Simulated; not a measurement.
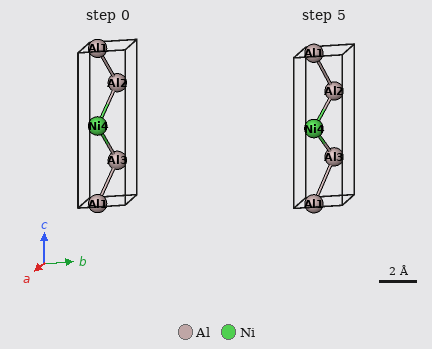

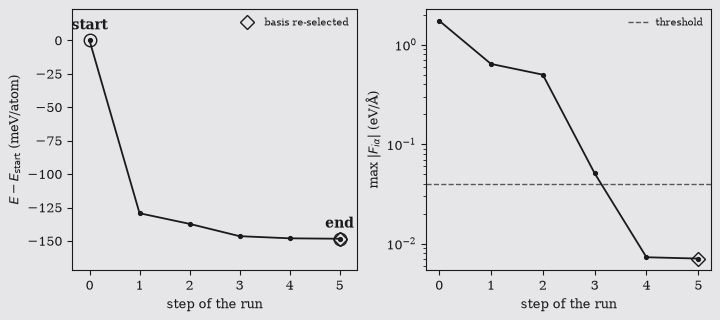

First and last geometry of a relaxation of crystalline Al3Ni (a generated structure, set up in P-6m2) (coarse preliminary run), with the history of the run. A ball-and-stick model of the cell of the calculation, seen slightly off an axis.

These are results of DFT PBE, scalar-relativistic, plane waves, PAW, not measurements. (plane-wave cutoff 420 eV; k-point mesh 6 × 6 × 2; occupations gaussian; smearing width 0.1 eV; collinear spin; cell and atoms relaxed; force threshold 0.04 eV/Å; at most 70 steps)

Did the run converge, and what did it change?

Answer. It converged. After 4 accepted moves (5 points after the start) the energy has fallen by 148 meV per atom. Largest force component: 1.7 eV/Å at the start, 0.0071 eV/Å at the end. The pressure goes from 1.85 to −0.16 GPa. At 1 point the geometry stayed and the basis and grid were re-selected for the new cell (energy shift of 0.3 meV per atom at most each time). The largest moves relative to the cell, 0.27 Å, are those of Al2 and Al3. Al2 goes along −c. Ni stays in place. Cell: a = b 2.726 → 2.809 Å (+3.0 %), c 8.842 → 8.574 Å (−3.0 %). Volume +3.0 %. Near-neighbour distances that change, for instance: Al2–Ni4 2.714 → 2.480 Å, Al1–Al2 2.714 → 2.905 Å, Ni4–Ni4 2.726 → 2.809 Å, Al1–Al1 2.726 → 2.809 Å. The space group stays P-6m2 (No. 187). The program noted that the starting moments weren't kept. Cost: 31 s on 1 thread of Arm Neoverse V2, with other jobs on the host, peak memory 0.32 GiB.

Limits of the set-up: the k-point mesh may be coarse for a cell with partly filled bands.
